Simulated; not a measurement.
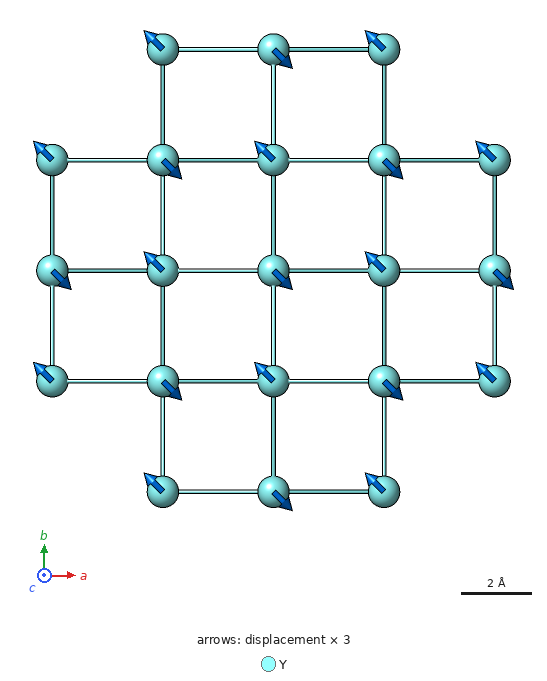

A relaxation of solid Y (a generated structure, set up in I4_1/amd). The starting structure is drawn; blue arrows show the displacements (the part carried along by the change of the cell is left out), 3 times their true length.

The picture is a ball-and-stick view of the conventional cell (2 times the calculation's cell), seen along the c axis. Lengths and directions refer to the drawn axes.

Phase: beta-Sn type.

These are results of DFT, PBE, plane waves (420 eV) with PAW, scalar-relativistic, not measurements. Settings: plane-wave cutoff 420 eV; k-point mesh 10 × 10 × 7; occupations fermi dirac; smearing width 0.1 eV; no spin polarisation; cell and atoms relaxed; force threshold 0.01 eV/Å; at most 60 steps.

> What happened in the run?

The largest moves relative to the cell, 0.26 Å, are those of Y atoms. The volume changes by −5.0 %, with a = b 6.332 → 6.771 Å (+6.9 %), c 3.458 → 3.652 Å (+5.6 %), α 90.0° → 105.6°, β 90.0° → 105.6°, γ 90.0° → 55.7°. Near-neighbour distances that change, for instance: Y–Y 4.800 → 3.653 Å, Y–Y 4.093 → 3.546 Å, Y–Y 3.282 → 3.546 Å, Y–Y 3.458 → 3.652 Å. New bonds form: Y–Y (4.80 → 3.65 Å). Bond angles that change, for instance: Y–Y–Y 94.0° → 145.4°, Y–Y–Y 94.0° → 62.0°, Y–Y–Y 105.3° → 121.0°. The space group (tolerance 0.01 Å) goes from I4_1/amd (No. 141) to P6_3/mmc (No. 194). After 18 accepted moves (20 points after the start) the energy has fallen by 0.923 eV per cell of the calculation. The largest force component goes from 0.00088 to under 0.0001 eV/Å. Pressure: −1.41 GPa at the start and 0.00 GPa at the end. The SCF was repeated twice at an unchanged geometry on a basis and grid sized afresh for the cell, which shifted the energy by 37.6 meV per cell of the calculation at most.

Cost: the PBE relaxation behind this (2 atoms in its input) needed 4.7 min on one thread (processor not recorded). The program was a development build.
